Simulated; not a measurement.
```
CELL_PARAMETERS angstrom
5.77910 0.00000 0.00000
0.00000 5.77910 0.00000
0.00000 0.00000 11.55821
ATOMIC_POSITIONS crystal
Nd 0.00000 0.00000 0.00000
Br 0.50000 0.00000 0.00000
Br 0.00000 0.00000 0.25000
Br 0.00000 0.50000 0.00000
Nd 0.00000 0.00000 0.50000
Br 0.50000 0.00000 0.50000
Br 0.00000 0.00000 0.75000
Br 0.00000 0.50000 0.50000
```

Space group Pm-3m; started from the ReO3 prototype, which need not be the ambient phase; the SCF solution may not be the lowest one; Hubbard U of 6 eV on Nd f only; spin-polarised.

These are results of DFT PBE+U, scalar-relativistic, plane waves, PAW, not measurements.

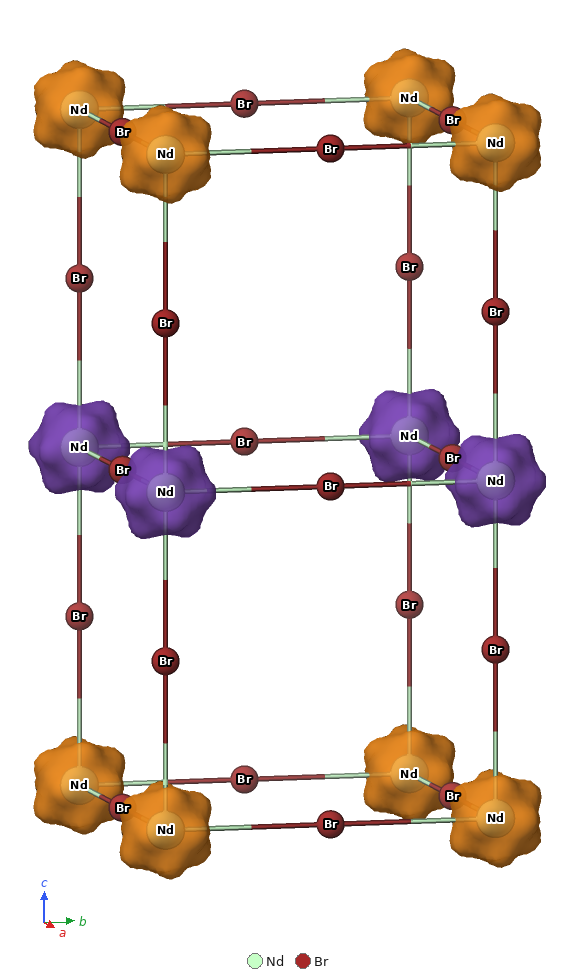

NdBr₃. Isosurfaces of the spin density (up minus down) at +0.3 (orange) and −0.3 e/Å³ (purple), seen slightly off an axis. Sticks mark near contacts.

The density is the valence pseudo-density of a PAW calculation; it isn't the true density close to the nuclei.

> Describe the spin distribution.

The largest spin moments sit on Nd: +3.0 μB and −3.0 μB in one cell of 8 atoms: antiferromagnetic in this solution, which needn't be the ground state, with some nearest magnetic neighbours parallel and some opposed. The cell of the calculation (8 atoms) carries 0.0 μB of net spin moment.

Cost: the PBE+U single point behind this (8 atoms in its input) took 29 s on 2 threads of Arm Neoverse V2, with a peak memory of 1.1 GiB. The command was `dft run input.yaml --threads 2 --pin off --max-ram 2662MiB --backend cpu --events-out ev --progress --plain --runs-dir out`. The host was shared, so the time is rough. The program was a development build.
